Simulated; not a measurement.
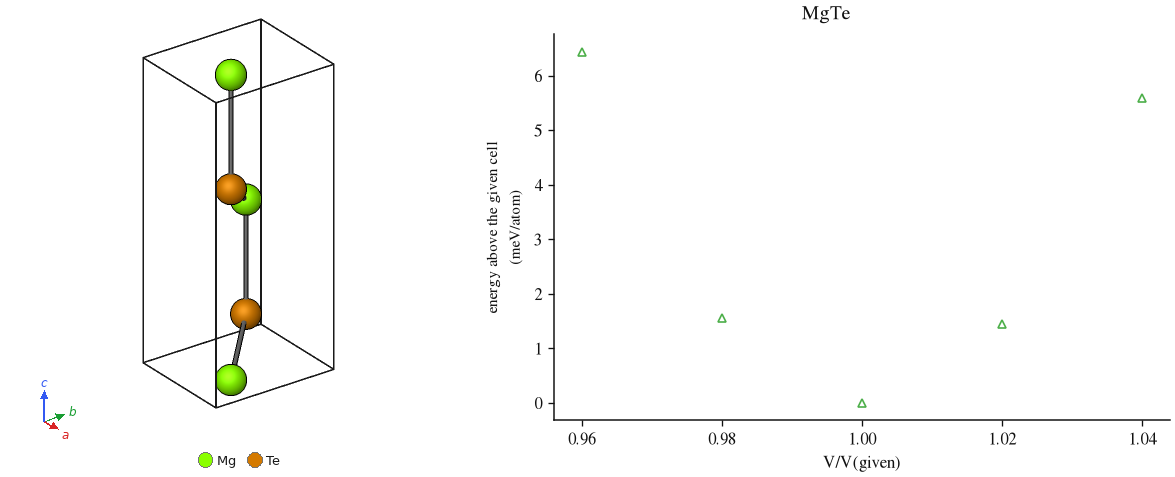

The plot gives the computed energy above the given cell against V/V(given) for MgTe, space group P6_3mc (No. 186) (cell built by us, not taken from a database). The conventional cell is drawn beside the plot.

The given structure:
```yaml
crystal:
  lattice:
    - [4.59355, 0.00000, 0.00000]
    - [-2.29677, 3.97813, 0.00000]
    - [0.00000, 0.00000, 7.52317]
  atoms:
    - { symbol: Mg, position: [0.66667, 0.33333, 0.00000] }
    - { symbol: Mg, position: [0.33333, 0.66667, 0.50000] }
    - { symbol: Te, position: [0.66667, 0.33333, 0.62520] }
    - { symbol: Te, position: [0.33333, 0.66667, 0.12520] }
```

Method: plane-wave density functional theory, PAW datasets, Gaussian smearing 0.05 eV: equation of state, the given zero-pressure cell scaled in volume with shape and atoms relaxed. Level: rPW86-PBE with rVV10, no spin polarisation. The state reached is without moments.

exact exchange fraction 0; fraction rule fixed; exchange screening 0 1/Å; wave cutoff 420 eV; k mesh 6×6×4.

V(given) is 34.37 Å³/atom.

From this curve and the settings, what does the calculation give for the pressure at the same points?

The pressure falls from 1.55 GPa at V/V(given) 0.96 to −1.26 GPa at 1.04, and changes sign near 1.00.

```
V/V(given)  pressure (GPa)
      0.96            1.55
      0.98            0.74
      1.00            0.00
      1.02           -0.66
      1.04           -1.26
```

Limits of the calculation: no spin-orbit coupling, which matters for these elements.

Timing: 5 of the runs behind this (inputs of 4 atoms) took 5 to 5.2 s of wall time each (median 5 s), on 4 threads of Arm Neoverse V2. Launch command: `dft run input.yaml --threads 4 --pin off --max-ram 8192MiB --backend cpu --events-out ev --progress --plain --runs-dir out`. The hosts were shared, and the program was a development build.
